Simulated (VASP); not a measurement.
## Run report: WTe2, workfunction calculation (part 2 of 2)

WTe2 (3 atoms in the cell); Kohn-Sham DFT of a periodic cell, PBEsol, spin-orbit coupling, VASP PAW PBE potentials, recommended (VASP 6.6.1); cutoff 520 eV, 12×12×1 k-mesh, Gaussian smearing of 0.03 eV, non-collinear spins. 

Geometry of the input (Å; fractional positions):
```
3.4506  -0.0000  0.0000
-1.7253  2.9883  0.0000
0.0000  0.0000  19.6400
Te 0.6667  0.3333  0.4070
Te 0.6667  0.3333  0.5930
W  0.3333  0.6667  0.5000
```

## Parts of OUTCAR, continued
```
 k-point     1 :       0.0000    0.0000    0.0000
  band No.  band energies     occupation
      1     -73.8658      1.00000
      2     -73.8658      1.00000
      3     -43.9697      1.00000
      4     -43.9697      1.00000
      5     -35.3374      1.00000
      6     -35.3374      1.00000
      7     -35.2326      1.00000
      8     -35.2326      1.00000
      9     -13.4455      1.00000
     10     -13.4455      1.00000
     11     -12.2484      1.00000
     12     -12.2484      1.00000
     13      -5.9769      1.00000
     14      -5.9769      1.00000
     15      -2.4540      1.00000
     16      -2.4540      1.00000
     17      -1.9386      1.00000
     18      -1.9386      1.00000
     19      -1.6419      1.00000
     20      -1.6419      1.00000
     21      -1.2891      1.00000
     22      -1.2891      1.00000
     23      -0.6032      1.00000
     24      -0.6032      1.00000
     25      -0.5950      1.00000
     26      -0.5950      1.00000
     27       2.9730      0.00000
     28       2.9730      0.00000
     29       3.3677      0.00000
     30       3.3677      0.00000
     31       3.6638      0.00000
     32       3.6638      0.00000
     33       3.9280      0.00000
     34       3.9376      0.00000

 k-point     2 :       0.0833    0.0000    0.0000
  band No.  band energies     occupation
      1     -73.8655      1.00000
      2     -73.8655      1.00000
      3     -43.9714      1.00000
      4     -43.9714      1.00000
      5     -35.3383      1.00000
      6     -35.3383      1.00000
      7     -35.2405      1.00000
      8     -35.2405      1.00000
      9     -13.3331      1.00000
     10     -13.3331      1.00000
     11     -12.1743      1.00000
     12     -12.1743      1.00000
     13      -5.8489      1.00000
     14      -5.8489      1.00000
     15      -2.5702      1.00000
     16      -2.5702      1.00000
     17      -2.1059      1.00000
     18      -2.1059      1.00000
     19      -1.6839      1.00000
     20      -1.6839      1.00000
     21      -1.3083      1.00000
     22      -1.3083      1.00000
     23      -0.7361      1.00000
     24      -0.7361      1.00000
     25      -0.6077      1.00000
     26      -0.6077      1.00000
     27       2.7892      0.00000
     28       2.7892      0.00000
     29       2.8854      0.00000
     30       2.8854      0.00000
     31       3.4391      0.00000
     32       3.4391      0.00000
     33       3.6101      0.00000
     34       3.6101      0.00000

 k-point     3 :      -0.0833    0.0000    0.0000
  band No.  band energies     occupation
      1     -73.8655      1.00000
      2     -73.8655      1.00000
      3     -43.9714      1.00000
      4     -43.9714      1.00000
      5     -35.3383      1.00000
      6     -35.3383      1.00000
      7     -35.2405      1.00000
      8     -35.2405      1.00000
      9     -13.3331      1.00000
     10     -13.3331      1.00000
     11     -12.1743      1.00000
     12     -12.1743      1.00000
     13      -5.8489      1.00000
     14      -5.8489      1.00000
     15      -2.5702      1.00000
     16      -2.5702      1.00000
     17      -2.1059      1.00000
     18      -2.1059      1.00000
     19      -1.6839      1.00000
     20      -1.6839      1.00000
     21      -1.3083      1.00000
     22      -1.3083      1.00000
     23      -0.7361      1.00000
     24      -0.7361      1.00000
     25      -0.6077      1.00000
     26      -0.6077      1.00000
     27       2.7892      0.00000
     28       2.7892      0.00000
     29       2.8854      0.00000
     30       2.8854      0.00000
     31       3.4391      0.00000
     32       3.4391      0.00000
     33       3.6101      0.00000
     34       3.6101      0.00000

 k-point     4 :       0.1667   -0.0000    0.0000
  band No.  band energies     occupation
      1     -73.8646      1.00000
      2     -73.8646      1.00000
      3     -43.9760      1.00000
      4     -43.9760      1.00000
      5     -35.3418      1.00000
      6     -35.3418      1.00000
      7     -35.2608      1.00000
      8     -35.2608      1.00000
      9     -13.0050      1.00000
     10     -13.0050      1.00000
     11     -11.9583      1.00000
     12     -11.9583      1.00000
     13      -5.4864      1.00000
     14      -5.4864      1.00000
     15      -2.9545      1.00000
     16      -2.9545      1.00000
     17      -2.7293      1.00000
     18      -2.7293      1.00000
     19      -1.5881      1.00000
     20      -1.5880      1.00000
     21      -1.4625      1.00000
     22      -1.4625      1.00000
     23      -1.0142      1.00000
     24      -1.0141      1.00000
     25      -0.7442      1.00000
     26      -0.7442      1.00000
     27       1.9888      0.00000
     28       1.9888      0.00000
     29       2.4201      0.00000
     30       2.4201      0.00000
     31       2.9072      0.00000
     32       2.9072      0.00000
     33       3.7244      0.00000
     34       3.7244      0.00000

 k-point     5 :      -0.1667    0.0000    0.0000
  band No.  band energies     occupation
      1     -73.8646      1.00000
      2     -73.8646      1.00000
      3     -43.9760      1.00000
      4     -43.9760      1.00000
      5     -35.3418      1.00000
      6     -35.3418      1.00000
      7     -35.2608      1.00000
      8     -35.2608      1.00000
      9     -13.0050      1.00000
     10     -13.0050      1.00000
     11     -11.9583      1.00000
     12     -11.9583      1.00000
     13      -5.4864      1.00000
     14      -5.4864      1.00000
     15      -2.9545      1.00000
     16      -2.9545      1.00000
     17      -2.7293      1.00000
     18      -2.7293      1.00000
     19      -1.5881      1.00000
     20      -1.5880      1.00000
     21      -1.4625      1.00000
     22      -1.4625      1.00000
     23      -1.0142      1.00000
     24      -1.0141      1.00000
     25      -0.7442      1.00000
     26      -0.7442      1.00000
     27       1.9888      0.00000
     28       1.9888      0.00000
     29       2.4201      0.00000
     30       2.4201      0.00000
     31       2.9072      0.00000
     32       2.9072      0.00000
     33       3.7244      0.00000
     34       3.7244      0.00000

 [... the levels of 18 k-points are left out ...]

 k-point    24 :      -0.2500   -0.1667    0.0000
  band No.  band energies     occupation
      1     -73.8616      1.00000
      2     -73.8616      1.00000
      3     -43.9919      1.00000
      4     -43.9897      1.00000
      5     -35.3665      1.00000
      6     -35.3652      1.00000
      7     -35.3156      1.00000
      8     -35.3095      1.00000
      9     -11.6338      1.00000
     10     -11.5889      1.00000
     11     -11.0647      1.00000
     12     -11.0566      1.00000
     13      -5.0147      1.00000
     14      -5.0081      1.00000
     15      -4.3173      1.00000
     16      -4.1872      1.00000
     17      -3.9655      1.00000
     18      -3.9392      1.00000
     19      -3.1619      1.00000
     20      -3.0427      1.00000
     21      -2.4829      1.00000
     22      -2.2477      1.00000
     23      -1.6375      1.00000
     24      -1.3813      1.00000
     25      -0.6645      1.00000
     26      -0.3159      1.00000
     27       1.1401      0.00000
     28       1.3581      0.00000
     29       2.1066      0.00000
     30       2.1204      0.00000
     31       2.3145      0.00000
     32       2.4206      0.00000
     33       3.8791      0.00000
     34       3.8820      0.00000

 [... further k-points ...]

------------------------ aborting loop because EDIFF is reached ----------------------------------------

  FORCE on cell =-STRESS in cart. coord.  units (eV):
  Direction    XX          YY          ZZ          XY          YZ          ZX
  --------------------------------------------------------------------------------------
  -------------------------------------------------------------------------------------
  Total        1.2105893      1.2105893      0.4447093      0.0000000      0.0000000      0.0000000
  in kB        9.5776177      9.5776177      3.5183324      0.0000000      0.0000000      0.0000000
  external PRESSURE =       7.5578559 kB  Pullay stress =       0.0000000 kB

 VOLUME and BASIS-vectors are now :
 -----------------------------------------------------------------------------
  energy-cutoff  :      520.00
  volume of cell :      202.51
      direct lattice vectors                 reciprocal lattice vectors
     3.450554615  0.000000000  0.000000000     0.289808483  0.167321006  0.000000000
    -1.725277308  2.988267953  0.000000000     0.000000000  0.334642012  0.000000000
     0.000000000  0.000000000 19.640000000     0.000000000  0.000000000  0.050916497

 POSITION                                       TOTAL-FORCE (eV/Angst)
 -----------------------------------------------------------------------------------
      1.72528      0.99609      7.99384         0.000000     -0.000000     -0.125530
      1.72528      0.99609     11.64616         0.000000      0.000000      0.125530
     -0.00000      1.99218      9.82000        -0.000000      0.000000      0.000000
 -----------------------------------------------------------------------------------
    total drift:                                0.001169     -0.000675      0.000000

  FREE ENERGIE OF THE ION-ELECTRON SYSTEM (eV)
  ---------------------------------------------------
  free  energy   TOTEN  =       -22.0187740889 eV

  energy  without entropy=      -22.0187740889  energy(sigma->0) =      -22.01877409

 vacuum level on the upper side and lower side of the slab         4.626         4.626

 Spin-Orbit-Coupling matrix elements

 Ion:    1  E_soc:     -0.1993806
 l=   1
     0.0000000    -0.0324595    -0.0344708
    -0.0324595     0.0000000    -0.0324595
    -0.0344708    -0.0324595     0.0000000
 l=   2
     0.0000000    -0.0000150     0.0000000    -0.0000150    -0.0001434
    -0.0000150     0.0000000    -0.0000786     0.0000604    -0.0000150
     0.0000000    -0.0000786     0.0000000    -0.0000786     0.0000000
    -0.0000150     0.0000604    -0.0000786     0.0000000    -0.0000150
    -0.0001434    -0.0000150     0.0000000    -0.0000150     0.0000000
 l=   3
     0.0000000     0.0000000     0.0000000     0.0000000     0.0000000     0.0000000     0.0000000
     0.0000000     0.0000000     0.0000000     0.0000000     0.0000000     0.0000000     0.0000000
     0.0000000     0.0000000     0.0000000     0.0000000     0.0000000     0.0000000     0.0000000
     0.0000000     0.0000000     0.0000000     0.0000000     0.0000000     0.0000000     0.0000000
     0.0000000     0.0000000     0.0000000     0.0000000     0.0000000     0.0000000     0.0000000
     0.0000000     0.0000000     0.0000000     0.0000000     0.0000000     0.0000000     0.0000000
     0.0000000     0.0000000     0.0000000     0.0000000     0.0000000     0.0000000     0.0000000

 Ion:    2  E_soc:     -0.1993806
 l=   1
     0.0000000    -0.0324595    -0.0344708
    -0.0324595     0.0000000    -0.0324595
    -0.0344708    -0.0324595     0.0000000
 l=   2
     0.0000000    -0.0000150     0.0000000    -0.0000150    -0.0001434
    -0.0000150     0.0000000    -0.0000786     0.0000604    -0.0000150
     0.0000000    -0.0000786     0.0000000    -0.0000786     0.0000000
    -0.0000150     0.0000604    -0.0000786     0.0000000    -0.0000150
    -0.0001434    -0.0000150     0.0000000    -0.0000150     0.0000000
 l=   3
     0.0000000     0.0000000     0.0000000     0.0000000     0.0000000     0.0000000     0.0000000
     0.0000000     0.0000000     0.0000000     0.0000000     0.0000000     0.0000000     0.0000000
     0.0000000     0.0000000     0.0000000     0.0000000     0.0000000     0.0000000     0.0000000
     0.0000000     0.0000000     0.0000000     0.0000000     0.0000000     0.0000000     0.0000000
     0.0000000     0.0000000     0.0000000     0.0000000     0.0000000     0.0000000     0.0000000
     0.0000000     0.0000000     0.0000000     0.0000000     0.0000000     0.0000000     0.0000000
     0.0000000     0.0000000     0.0000000     0.0000000     0.0000000     0.0000000     0.0000000

 Ion:    3  E_soc:     -1.5766948
 l=   1
     0.0000000    -0.2302031    -0.2301642
    -0.2302031     0.0000000    -0.2302031
    -0.2301642    -0.2302031     0.0000000
 l=   2
     0.0000000    -0.0060177     0.0000000    -0.0060177    -0.0308996
    -0.0060177     0.0000000    -0.0185569    -0.0056925    -0.0060177
     0.0000000    -0.0185569     0.0000000    -0.0185569     0.0000000
    -0.0060177    -0.0056925    -0.0185569     0.0000000    -0.0060177
    -0.0308996    -0.0060177     0.0000000    -0.0060177     0.0000000
 l=   3
     0.0000000     0.0000000     0.0000000     0.0000000     0.0000000     0.0000000     0.0000000
     0.0000000     0.0000000     0.0000000     0.0000000     0.0000000     0.0000000     0.0000000
     0.0000000     0.0000000     0.0000000     0.0000000     0.0000000     0.0000000     0.0000000
     0.0000000     0.0000000     0.0000000     0.0000000     0.0000000     0.0000000     0.0000000
     0.0000000     0.0000000     0.0000000     0.0000000     0.0000000     0.0000000     0.0000000
     0.0000000     0.0000000     0.0000000     0.0000000     0.0000000     0.0000000     0.0000000
     0.0000000     0.0000000     0.0000000     0.0000000     0.0000000     0.0000000     0.0000000

 total charge

# of ion       s       p       d       tot
------------------------------------------
    1        1.381   2.009   0.073   3.463
    2        1.381   2.009   0.073   3.463
    3        2.305   6.243   3.460  12.008
--------------------------------------------------
tot          5.067  10.261   3.606  18.934

 magnetization (x)

# of ion       s       p       d       tot
------------------------------------------
    1        0.000   0.000   0.000   0.000
    2       -0.000  -0.000   0.000  -0.000
    3        0.000  -0.000   0.000  -0.000
--------------------------------------------------
tot          0.000  -0.000   0.000  -0.000

 magnetization (y)

# of ion       s       p       d       tot
------------------------------------------
    1        0.000   0.000   0.000   0.000
    2        0.000   0.000   0.000   0.000
    3       -0.000   0.000   0.000  -0.000
--------------------------------------------------
tot         -0.000   0.000   0.000   0.000

 magnetization (z)

# of ion       s       p       d       tot
------------------------------------------
    1        0.000  -0.000   0.000  -0.000
    2       -0.000  -0.000   0.000  -0.000
    3       -0.000   0.000   0.000  -0.000
--------------------------------------------------
tot         -0.000  -0.000   0.000  -0.000
```

## CONTCAR
```
Te2W
   1.00000000000000
     3.4505546150000002    0.0000000000000000    0.0000000000000000
    -1.7252773075000001    2.9882679525000002    0.0000000000000000
     0.0000000000000000    0.0000000000000000   19.6400000000000006
  Te              W
     2     1
Direct
     0.6666669999999968    0.3333330000000032    0.4070184327214221
     0.6666669999999968    0.3333330000000032    0.5929815672785779
     0.3333330000000032    0.6666669999999968    0.5000000000000000

  0.00000000E+00  0.00000000E+00  0.00000000E+00
  0.00000000E+00  0.00000000E+00  0.00000000E+00
  0.00000000E+00  0.00000000E+00  0.00000000E+00
```

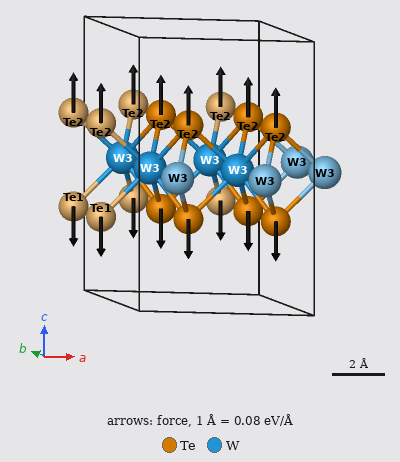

**Figure 1.** Forces on the atoms as black arrows (ball-and-stick view of the 2 × 2 repeat of the cell, with the vacuum cut short, seen slightly off an axis; neighbours outside the cell are drawn fainter; atoms are numbered from 1 in the order of the input). The largest act on Te1, Te2 (0.13 eV/Å). The geometry is not a stationary point of this energy.

Run time: the VASP run behind this took 5 min on 4 MPI ranks of Intel Xeon Platinum 8259CL (Skylake/Cascade Lake). Command: `mpirun -np 4 vasp_ncl > vasp.out`. The host was shared, so the time is rough.
